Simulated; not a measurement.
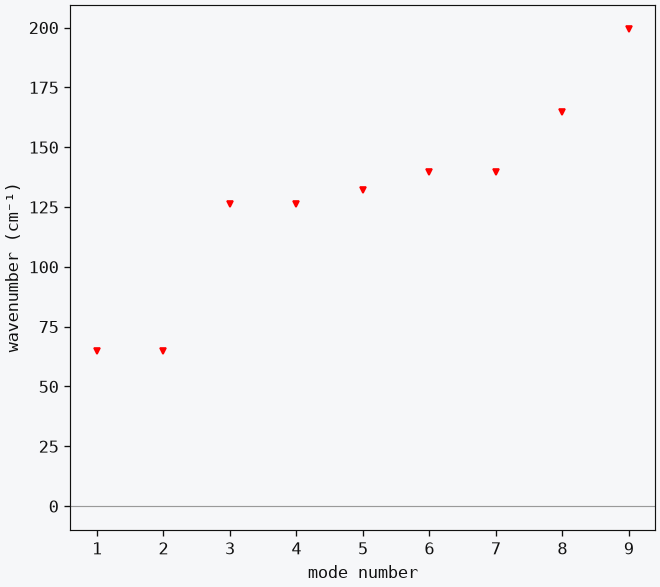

The picture above shows the zone-centre optical phonon frequencies (the three acoustic modes are left out).

Calculation: harmonic phonon frequencies at the zone centre with atoms at rest in the given cell, without the long-range term of polar modes, the three translations left out, imaginary frequencies are negative; plane waves with PAW datasets, Γ-centred k mesh. Level: PBE, no spin polarisation.

> For which of these solids was it computed?
A. Si, P6_3/mmc (No. 194), 20.4 Å³/atom
B. NaCl, I4_1md (No. 109), 23.4 Å³/atom
C. MgH₂, I4_1/amd (No. 141), 11.4 Å³/atom

B, NaCl: modes from 64.9 to 199.6 cm⁻¹. The others give: Si, modes from 57.2 to 501.6 cm⁻¹; MgH₂, modes from 202.2 to 1438.6 cm⁻¹.

For Si, limits of the calculation: a crossing between the sampled k points may be missed.

Timing: 3 timed runs behind this (PBE phonon) took 5.8 to 26 min of wall time each, on one thread of Arm Neoverse V1 or Arm Neoverse V2. The hosts were shared with other jobs. The program was a development build.
